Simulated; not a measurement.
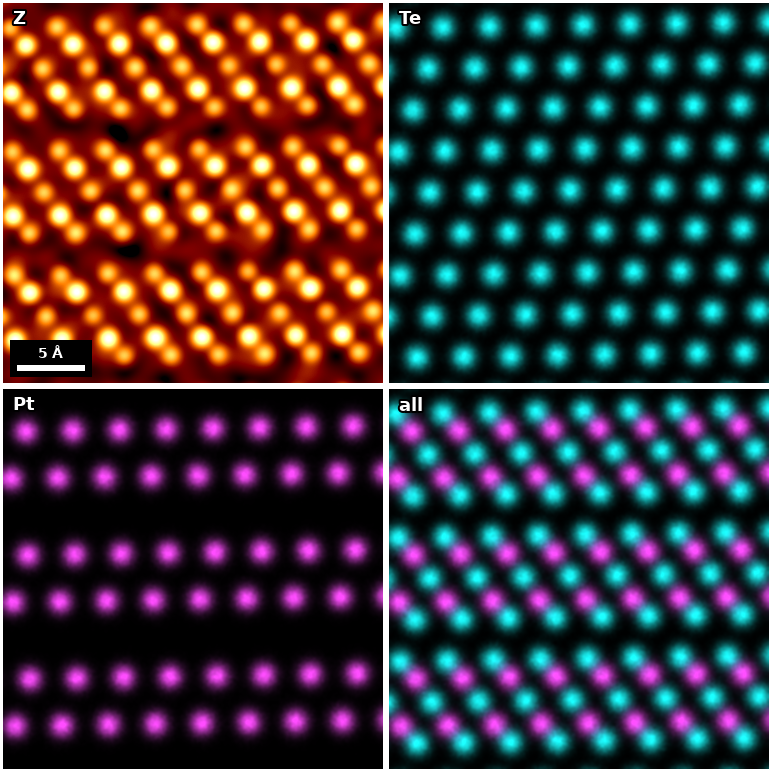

A crystal along [100]. Panel Z: Simulation: incoherent imaging, intensity Z^1.6 per atom, probe width 1.11 Å, thin sample. The probe carries 15 % of its weight in a tail 2.5 times as wide. The display is stretched by a gamma of 0.65; percentages refer to the linear signal. The speckle of an amorphous layer was added. The other panels are simulated element maps (the number of atoms of one element along the beam, blurred by 1.4 Å, with counting noise; each on its own scale, no channelling); the last overlays them.

Question: Describe the distribution of the elements over the columns.

Answer: The projected cell (3.46 × 9.17 Å, 90°) holds 5 columns: 3 of Te and 2 of Pt. No column is shared by two of the mapped elements. The brightest columns of the Z-contrast image hold Pt.

The crystal is Te3Pt2 (P-3m1, No. 164). Atomic positions: coordinates from a relaxation with the program, DFT PBE, scalar-relativistic, plane waves, PAW; the starting structure was generated, so it need not be a known form of this composition.

Run time: the PBE cell relaxation behind this (5 atoms in its input) took 4 min of wall time on one thread (processor not recorded). The program was a development build.
